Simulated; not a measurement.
# What a change does: band-structure calculation on InAs

System: InAs (P6₃mc, 4 atoms in the cell).
Method of run 1: DFT, r2SCAN, plane waves, PAW, no spin polarisation.

The structure was built on a prototype by a generator. The geometry comes from this level: r2SCAN (a point of a series of strains). Text and figures count atoms from 1; the logs count them from 0 in places.

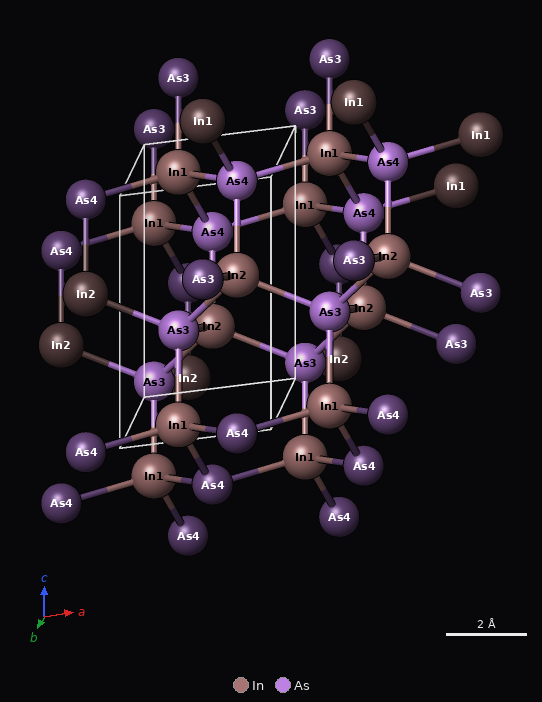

**Figure 1.** The structure (ball-and-stick view of the cell of the calculation, repeated 2 × 2 × 1, seen at an oblique angle; neighbours outside the cell are drawn fainter; atoms are numbered from 1 in the order of the input).

Input, run 1:
```yaml
crystal:
  lattice:
    - [4.0964559734, 0.0, 0.0]
    - [-2.0482279867, 3.5476349384, 0.0]
    - [0.0, 0.0, 6.7252117432]
  atoms:
    - { symbol: In, position: [0.3333333333, 0.6666666667, 0.0005505001] }
    - { symbol: In, position: [0.6666666667, 0.3333333333, 0.5005505001] }
    - { symbol: As, position: [0.3333333333, 0.6666666667, 0.3744494999] }
    - { symbol: As, position: [0.6666666667, 0.3333333333, 0.8744494999] }
kpoints:
  mp_grid: { grid: [12, 12, 4] }
  band_path:
    path:
      - [0.0, 0.0, 0.0]
      - [0.5, 0.0, 0.0]
      - [0.3333333333, 0.3333333333, 0.0]
      - [0.0, 0.0, 0.5]
      - [0.5, 0.0, 0.5]
      - [0.3333333333, 0.3333333333, 0.5]
    npoints: 1
hamiltonian:
  xc: r2scan
scf:
  occupations: { method: fixed }
  n_extra_bands: 5
output:
  forces: true
  stress: true
  eigenvalues: true
  write_density: true
  write_potential: true
  elf: true
  volumetric_format: npy
```

Command:
```bash
dft run input.yaml --threads 4 --pin off --max-ram 4608MiB --backend cpu --events-out ev --progress --plain --runs-dir out
```

Hardware: 4 threads of Arm Neoverse V1, 24 GiB of memory available, shared host.

Output, shortened to warnings, some set-up lines, iterations and results (run 1):
```
Basis set: ecut = 500 eV, 2539 PW (Γ), exchange–correlation on 120×120×200 points (64 copies of the dense FFT grid, shifted against one another)
Symmetry: 12 space group operations
k-points: 57 of 576 (time reversal used)
Initial density: superposition of atomic densities (neutral atoms: chi_scale 0, normalization atom), corrected by the library's trained network
[...]
SCF iter   1: F=—  HF=-20953.744804 eV  |F-HF|=—  |Δ(HF+E_count)|=         —  Δρ=6.28e-3  dr2=2.17e-2  dr2_τ=2.69e-2  ethr=1.77e-3  ⟨swp⟩=5.0  Hψ=7013  notcnv=0  defer=166
SCF iter   2: F=—  HF=-20953.774089 eV  |F-HF|=—  |Δ(HF+E_count)|=   2.93e-2  Δρ=2.71e-3  dr2=4.10e-3  dr2_τ=1.30e-4  ethr=3.87e-5  ⟨swp⟩=3.0  Hψ=4165  notcnv=0  defer=169
SCF iter   3: F=—  HF=-20953.774415 eV  |F-HF|=—  |Δ(HF+E_count)|=   3.26e-4  Δρ=9.15e-4  dr2=6.63e-4  dr2_τ=1.48e-5  ethr=7.33e-6  ⟨swp⟩=2.1  Hψ=2765  notcnv=0  defer=169
SCF iter   4: F=—  HF=-20953.774533 eV  |F-HF|=—  |Δ(HF+E_count)|=   1.18e-4  Δρ=2.30e-4  dr2=4.26e-5  dr2_τ=1.45e-6  ethr=1.18e-6  ⟨swp⟩=3.0  Hψ=3119  notcnv=0  defer=169
SCF iter   5: F=—  HF=-20953.774557 eV  |F-HF|=—  |Δ(HF+E_count)|=   2.41e-5  Δρ=6.56e-5  dr2=4.30e-6  dr2_τ=7.43e-8  ethr=7.60e-8  ⟨swp⟩=2.0  Hψ=3420  notcnv=0  defer=71
SCF iter   6: F=-20953.774561 eV  HF=-20953.774561 eV  |F-HF|=6.80e-8  |Δ(HF+E_count)|=   4.07e-6  Δρ=8.64e-6  dr2=7.32e-8  dr2_τ=1.55e-9  ethr=1.79e-10  ⟨swp⟩=13.0  Hψ=15892 …
SCF 1 converged in 6 iterations: F = -20953.774561 eV  dr2 = 7.32e-8
NSCF: frozen V_eff on 6 k-points
SCF converged after 6 iterations
Free energy (F): -20953.774561 eV
Harris-Foulkes:  -20953.774561 eV  (|F-HF|=6.80e-8)
Internal energy: -20953.774561 eV  (E = F + TS)
E sigma→0 (E₀):  -20953.774561 eV
Fermi energy:    9.453949 eV
--- Per-component energies (eV) ---
  E_band       = -577.466846
  E_kinetic    = 702.150834
  E_local      = -6236.245217  (includes V_loc(G=0)·N_el)
  E_nonlocal   = -603.755380
  E_hartree    = 3056.280390
  E_xc         = -554.227734
  E_vxc        = -387.519485  (∫ρ·V_xc dr)
  E_paw        = -12066.156788  (= ΣΔE_a)
  E_vpaw       = -188.304641  (= ΣTr[D̂ρ^β])
  E_aug_tail   = 0.000003  (compensation charges beyond the density's cutoff)
  E_vtau       = 23.648923  (kinetic-family band-sum trace: ∫τ·v_τ [+ j·A + Jᵃ·Aᵃ] dr)
  E_ewald      = -5250.836945
  E_core_change = -0.983724  (= ΣΔE_core)
  E_smearing   = -0.000000  (= −TS)
  E_closure    = 0.000000  (closes the sum)
  Σ components = -20953.774561   (vs F -20953.774561, Δ=0.00e0)
--- Forces (eV/Å), atoms counted from 1 ---
  atom   1  In     0.00000000     0.00000000    -0.00237572
  atom   2  In     0.00000000     0.00000000    -0.00237572
  atom   3  As    -0.00000000    -0.00000000     0.00233335
  atom   4  As    -0.00000000    -0.00000000     0.00233335
  max |Σ_I F_I| component: 8.47e-5 eV/Å
--- Stress (GPa, compression-positive) ---
       12.434600       0.000000       0.000000
        0.000000      12.434600       0.000000
        0.000000       0.000000      12.970485
  P = ⅓ Tr σ = 12.6132 GPa (126.132 kbar)
```

The input of run 2 differs as follows (lines with − go, lines with + come):
```diff
-  xc: r2scan
+  xc: pbe
-  occupations: { method: fixed }
+  occupations: { method: fermi_dirac, width: 0.02 }
-  write_density: true
-  write_potential: true
-  elf: true
-  volumetric_format: npy
```

How does run 2 compare with run 1?

The total energies belong to different methods, so their difference says nothing on which is more stable or more accurate. The gap on the mesh goes from 1.00 to 0.50 eV. The pressure goes from 12.61 to 14.54 GPa. The functional changes from r2SCAN to PBE. The number of SCF iterations is the same. The default cutoff goes from 500 to 420 eV with the change. The plane waves at Γ go from 2539 to 1919. On the same kind of shared host run 2 took about 0.35 times as long.

Output, shortened to warnings, some set-up lines, iterations and results (run 2):
```
Basis set: ecut = 420 eV, 1919 PW (Γ), exchange–correlation on 60×60×90 points (8 copies of the dense FFT grid, shifted against one another)
Symmetry: 12 space group operations
k-points: 57 of 576 (time reversal used)
Initial density: superposition of atomic densities (neutral atoms: chi_scale 0, normalization atom), corrected by the library's trained network
[...]
SCF iter   1: F=—  HF=-20908.125446 eV  |F-HF|=—  |Δ(HF+E_count)|=         —  Δρ=1.67e-3  dr2=5.24e-3  ethr=1.77e-3  ⟨swp⟩=6.8  Hψ=8416  notcnv=0
SCF iter   2: F=—  HF=-20908.123372 eV  |F-HF|=—  |Δ(HF+E_count)|=   2.07e-3  Δρ=7.37e-4  dr2=1.07e-3  ethr=9.36e-6  ⟨swp⟩=2.0  Hψ=2815  notcnv=0  defer=56
SCF iter   3: F=—  HF=-20908.123143 eV  |F-HF|=—  |Δ(HF+E_count)|=   2.29e-4  Δρ=1.71e-4  dr2=4.30e-5  ethr=1.91e-6  ⟨swp⟩=2.0  Hψ=2439  notcnv=0  defer=56
SCF iter   4: F=—  HF=-20908.123160 eV  |F-HF|=—  |Δ(HF+E_count)|=   1.72e-5  Δρ=5.65e-5  dr2=5.26e-6  ethr=7.68e-8  ⟨swp⟩=2.0  Hψ=3404  notcnv=0  defer=56
SCF iter   5: F=—  HF=-20908.123165 eV  |F-HF|=—  |Δ(HF+E_count)|=   4.37e-6  Δρ=2.56e-5  dr2=5.81e-7  ethr=9.40e-9  ⟨swp⟩=2.0  Hψ=3421  notcnv=0  defer=56
SCF iter   6: F=-20908.123165 eV  HF=-20908.123164 eV  |F-HF|=1.36e-7  |Δ(HF+E_count)|=   4.51e-7  Δρ=8.03e-6  dr2=5.32e-8  ethr=1.79e-10  ⟨swp⟩=8.9  Hψ=8696  notcnv=0
SCF 1 converged in 6 iterations: F = -20908.123165 eV  dr2 = 5.32e-8
NSCF: frozen V_eff on 6 k-points
SCF converged after 6 iterations
Free energy (F): -20908.123165 eV
Harris-Foulkes:  -20908.123164 eV  (|F-HF|=1.36e-7)
Internal energy: -20908.123164 eV  (E = F + TS)
E sigma→0 (E₀):  -20908.123165 eV
Entropy (-TS):   -0.000000 eV (-0.000 meV/atom)
Fermi energy:    9.936042 eV
--- Per-component energies (eV) ---
  E_band       = -540.302035
  E_kinetic    = 702.557006
  E_local      = -6228.564818  (includes V_loc(G=0)·N_el)
  E_nonlocal   = -606.146124
  E_hartree    = 3049.674606
  E_xc         = -593.036641
  E_vxc        = -362.651055  (∫ρ·V_xc dr)
  E_paw        = -11981.770316  (= ΣΔE_a)
  E_vpaw       = -144.847979  (= ΣTr[D̂ρ^β])
  E_aug_tail   = 0.000068  (compensation charges beyond the density's cutoff)
  E_ewald      = -5250.836945
  E_smearing   = -0.000000  (= −TS)
  E_closure    = 0.000000  (closes the sum)
  Σ components = -20908.123165   (vs F -20908.123165, Δ=0.00e0)
--- Forces (eV/Å), atoms counted from 1 ---
  atom   1  In    -0.00000000     0.00000000    -0.00349056
  atom   2  In    -0.00000000     0.00000000    -0.00349056
  atom   3  As     0.00000000     0.00000000     0.00348883
  atom   4  As     0.00000000     0.00000000     0.00348883
  max |Σ_I F_I| component: 3.47e-6 eV/Å
--- Stress (GPa, compression-positive) ---
       14.373441      -0.000000       0.000000
        0.000000      14.373441       0.000000
        0.000000       0.000000      14.886743
  P = ⅓ Tr σ = 14.5445 GPa (145.445 kbar)
```

The two runs side by side:

| quantity | run 1 | run 2 |
| --- | --- | --- |
| outcome | converged | converged |
| free energy per atom (eV) | −5238.4436 | −5227.0308 |
| gap on the mesh (eV) | 1.00 | 0.50 |
| pressure (GPa) | 12.61 | 14.54 |
| largest force (eV/Å) | 0.002 | 0.003 |
| SCF iterations | 6 | 6 |
| irreducible k-points | 57 | 57 |
| plane waves at Γ | 2539 | 1919 |
| wall time (shared host) | 15 s | 5.2 s |

For run 1: The cell is under a pressure of 12.6 GPa at this level, so it is not at its volume of zero pressure. For run 2: The cell is under a pressure of 14.5 GPa at this level, so it is not at its volume of zero pressure.
